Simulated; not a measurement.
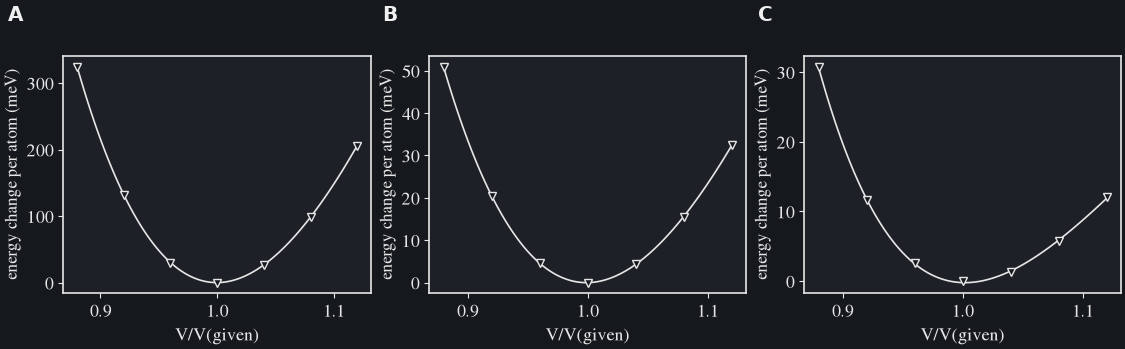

Each panel shows the energy change per atom against V/V(given) for one of these solids: Ga, Fd-3m (No. 227), 25.4 Å³/atom; Hg, Pm-3m (No. 221), 29.6 Å³/atom; Os, P6_3/mmc (No. 194), 14.3 Å³/atom.

Calculation: plane-wave DFT, scalar-relativistic PAW made under PBE with cores redone for the functional, no dispersion; the given relaxed cell is scaled uniformly, energy at zero smearing counts from the unscaled cell, pressure at the given Fermi-Dirac smearing is positive in compression. Level: PBE, no spin polarisation.

> Match the panels to the solids.

A is Os (energy change per atom from 0 meV to 324 meV, V0 14.28 Å³/atom, B0 397 GPa); B is Ga (energy change per atom from 0.00 meV to 50.96 meV, V0 25.4 Å³/atom, B0 35.1 GPa); C is Hg (energy change per atom from 0.00 meV to 30.78 meV, V0 29.68 Å³/atom, B0 14.4 GPa).

Cost: 21 timed runs behind this (PBE equation of state) took 1.4 to 17 s of wall time each (median 7.8 s), on one thread (processor not recorded). The program was a development build.
